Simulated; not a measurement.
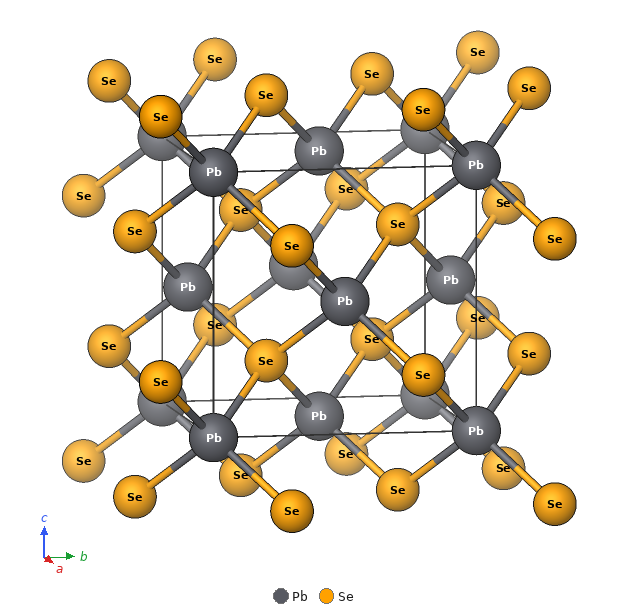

Ball-and-stick representation of a periodic structure, projected slightly off an axis. The outline marks the conventional unit cell. Outside the box, the atoms bonded to those within are drawn.

PbSe, zinc blende (sphalerite type), space group F-43m (No. 216), a = 6.520 Å, b = 6.520 Å, c = 6.520 Å, α = 90.00°, β = 90.00°, γ = 90.00°. The cell started as a structure type filled with these elements by a generator (whether the compound takes this form wasn't checked). The cell was then strained or its atoms displaced on purpose. It went into a calculation with the program.

This one geometry was computed with an electronic-structure code (DFT, plane waves, PAW) at three levels of theory: HSE06, r2SCAN and PBE. It was relaxed with r2SCAN and then strained.

### How does the band gap change with the level of theory?

PBE: a gap of 0.19 eV, indirect; r2SCAN: a gap of 0.34 eV, indirect; HSE06: a gap of 0.58 eV, indirect.

### Collect the results in a table.

| level | cutoff (eV) | k-mesh of the run's cell | gap (eV) | pressure (GPa) |
| --- | --- | --- | --- | --- |
| HSE06 | 420 | 4×4×4 | 0.58 | 6.8 |
| r2SCAN | 500 | 6×6×6 | 0.34 | 6.7 |
| PBE | 420 | 6×6×6 | 0.19 | 7.5 |

Gaps are taken on the k-mesh, the band path or extra points of each run.

Wall-clock times with 2 atoms in the input: PBE single point, 1.3 s; r2SCAN single point, 3 s; HSE06 single point, 24 s. They ran on 4 threads of Arm Neoverse V1. Launch command: `dft run input.yaml --threads 4 --pin off --max-ram 3686MiB --backend cpu --events-out ev --progress --plain --runs-dir out`. Each time covers all that its run computed. The hosts were shared with other jobs. The program was a development build.
